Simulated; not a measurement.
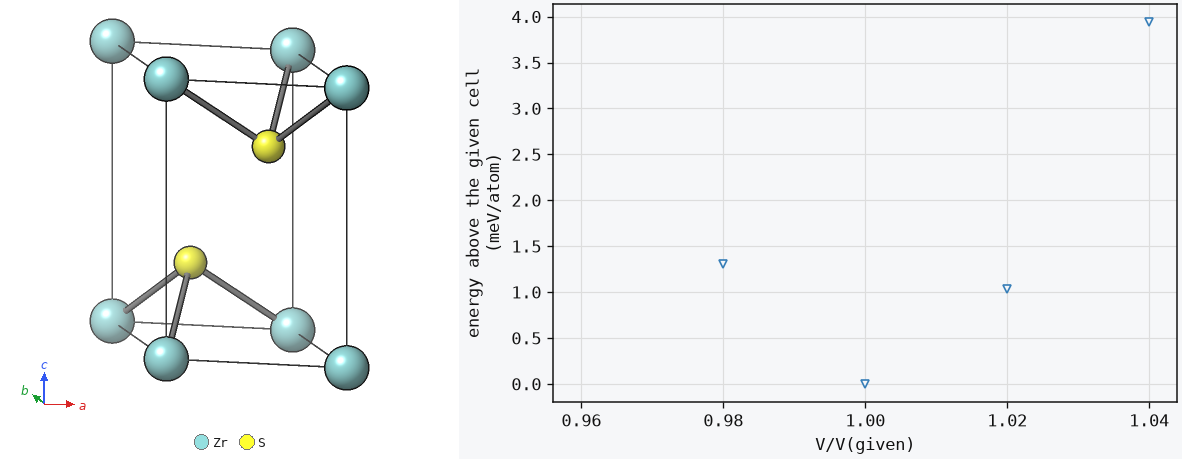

Plotted: energy above the given cell against V/V(given) for ZrS₂, space group P-3m1 (No. 164) (cell built by us, not taken from a database). The conventional cell is drawn beside the plot.

Cell as given: a = 3.579 Å, b = 3.579 Å, c = 5.538 Å, α = 90.00°, β = 90.00°, γ = 120.00°; 3 atoms.

Computed with an electronic-structure code: plane-wave density functional theory, PAW datasets, Gaussian smearing 0.05 eV: equation of state, the given zero-pressure cell scaled in volume with shape and atoms relaxed (as far as symmetry leaves them free). Level: PBEsol with D3(BJ), no spin polarisation. The state reached is without moments.

exact exchange fraction 0; fraction rule fixed; exchange screening 0 1/Å; wave cutoff 420 eV; k mesh 8×8×4.

V(given) is 20.48 Å³/atom.

The point at V/V(given) 0.96 is left out of the plot. What does the calculation give there?

```json
{"V/V(given)": "0.96", "energy above the given cell (meV/atom)": "5.41"}
```

Caveats: a gap on the mesh alone may be smaller or close between its points.

Cost: 5 of the runs behind this (inputs of 3 atoms) took 3 to 4.2 s of wall time each (median 3.1 s), on 4 threads of Arm Neoverse V1. The hosts were shared, so the times are rough. The program was a development build.
